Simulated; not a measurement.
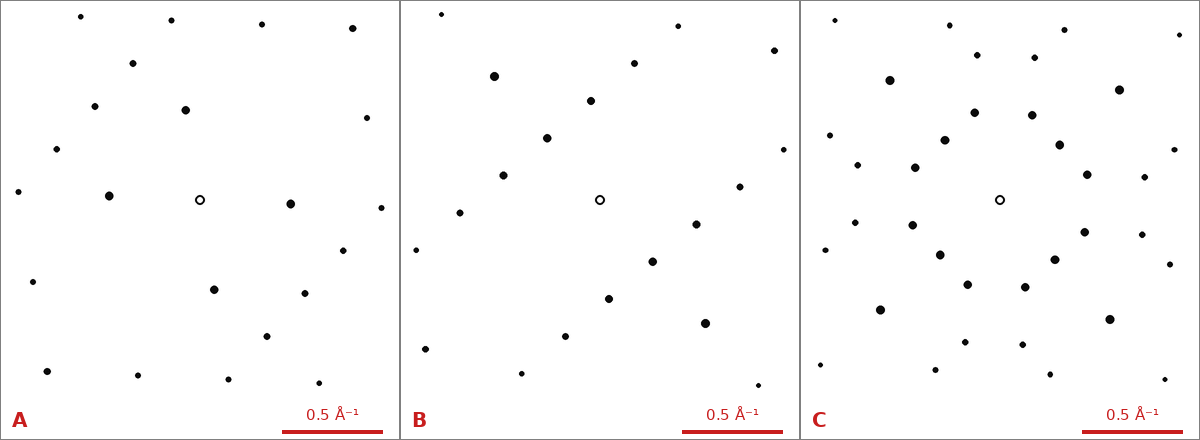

Kinematic zone-axis patterns, calculated for 300 keV electrons with B = 0.5 Å².

All three come from Re, space group Pm-3n (No. 223), a = 4.92 Å. Structure: the geometry relaxed with the program, DFT, r2SCAN, plane waves (500 eV) with PAW, scalar-relativistic; the starting structure was generated, so it need not be a known form of this composition.

```
Re
1.0
     4.92377    0.00000    0.00000
     0.00000    4.92377    0.00000
     0.00000    0.00000    4.92377
Re
8
Direct
  0.00000 0.00000 0.00000
  0.50000 0.50000 0.50000
  0.25000 0.00000 0.50000
  0.75000 0.00000 0.50000
  0.50000 0.25000 0.00000
  0.50000 0.75000 0.00000
  0.00000 0.50000 0.25000
  0.00000 0.50000 0.75000
```

Question: Assign the zone axes [001], [110], [211] to A, B and C.

Answer: A is [211]: rectangular net of 0 1 -1 (itself too weak to see) at d = 3.48 Å and -1 1 1 (itself extinct) at d = 2.84 Å, at 90.0°. B is [110]: rectangular net of 1 -1 0 (itself too weak to see) at d = 3.48 Å and 0 0 2 at d = 2.46 Å, at 90.0°. C is [001]: square net of 1 0 0 (itself extinct) at d = 4.92 Å and 0 1 0 (itself extinct) at d = 4.92 Å, at 90.0°.

The r2SCAN relaxation behind this (8 atoms in its input) took 45 s of wall time on 2 threads (processor not recorded). The program was a development build.
